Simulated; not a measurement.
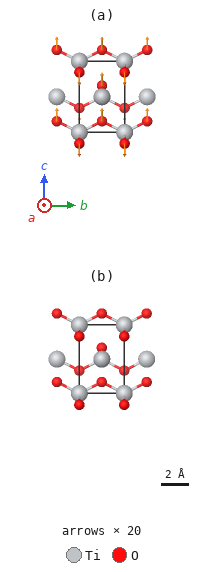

The structure of crystalline TiO2 (built on the tetragonal host type) before (top) and after (bottom) a relaxation, at one scale. The orange arrows give the displacements (the part carried along by the change of the cell is left out), magnified 20 times.

Style: ball-and-stick. Shown: the cell of the calculation, along the a axis.

Level of theory: DFT, PBEsol, plane waves, PAW.

The input:
```yaml
crystal:
  lattice:
    - [3.3885465793, 0.0, 0.0]
    - [0.0, 3.3885465793, 0.0]
    - [0.0, 0.0, 5.3415777825]
  atoms:
    - { symbol: Ti, position: [0.5, 0.5, 0.5] }
    - { symbol: Ti, position: [0.0, 0.0, 0.0] }
    - { symbol: O, position: [0.0, 0.5, 0.6568216089] }
    - { symbol: O, position: [0.5, 0.0, 0.8431783911] }
    - { symbol: O, position: [0.5, 0.0, 0.3431783911] }
    - { symbol: O, position: [0.0, 0.5, 0.1568216089] }
kpoints:
  mp_grid: { grid: [8, 8, 4] }
hamiltonian:
  xc: pbesol
scf:
  occupations: { method: fermi_dirac, width: 0.02 }
relax:
  f_tol: 0.005
  cell: {}
output:
  write_density: true
  write_potential: true
  elf: true
  volumetric_format: npy
```

Launched with:
```bash
dft run input.yaml --threads 2 --pin off --max-ram 20275MiB --backend cpu --events-out ev --progress --plain --runs-dir out
```

Describe what moved and what it gained.

Answer. Over 8 accepted moves (10 points after the start) the energy falls by 12.2 meV per atom. The largest force component goes from 0.063 to under 0.0001 eV/Å. The pressure goes from −7.10 to −0.02 GPa. At 2 points the geometry stayed and the basis and grid were re-selected for the new cell (energy shift of 2.0 meV per atom at most each time). The largest moves relative to the cell, 0.051 Å, are those of O3, O4, O5 and O6. O4 goes along −c. Ti stays in place. Cell: a = b 3.389 → 3.361 Å (−0.8 %), c 5.342 → 5.134 Å (−3.9 %). Volume −5.4 %. Some distances before and after: Ti1–O3 1.890 → 1.886 Å. The space group stays P4_2/nmc (No. 137).

Cost: the PBEsol relaxation behind this (6 atoms in its input) took 16 s (wall time) on 2 threads of AMD EPYC 7R13 (Zen 3), with a peak memory of 0.61 GiB. The machine was shared, and the program was a development build.
